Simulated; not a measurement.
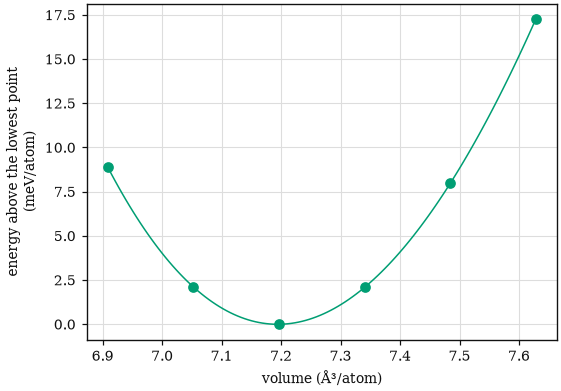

Plotted: energy above the lowest point against volume for B₂O₃, space group Pn-3m (No. 224) (one of a set of cubic test structures, which need not be the stable phase).

Calculation (development build): equation of state of a cubic crystal from periodic Kohn-Sham density functional theory without spin, third-order Birch-Murnaghan fit to the free energies; pressure corrected for the finite basis. Level: PBE.

structure type cubic X2O3; atoms in cell 10; space group number 224; lattice centring simple cubic; k mesh 13×13×13; occupation method Fermi–Dirac; occupation width 0.06123 eV; wave cutoff 420 eV; datasets soft-1 PAW; density tolerance 1e−07 eV; bands 34; density cutoff ratio 4; search for lower states default.

From this curve and the settings, what does the calculation give for the pressure at the same points?

The pressure falls from 10.3 GPa at volume 6.9088 Å³/atom to −12.1 GPa at 7.6284 Å³/atom, and changes sign near 7.19 Å³/atom.

```
volume (Å³/atom)  pressure (GPa)
          6.9088            10.3
          7.0527             4.8
          7.1966            -0.1
          7.3406            -4.5
          7.4845            -8.5
          7.6284           -12.1
```

Note: cubic model structure, not the ambient form; modest k-mesh, values are not fully converged in k.
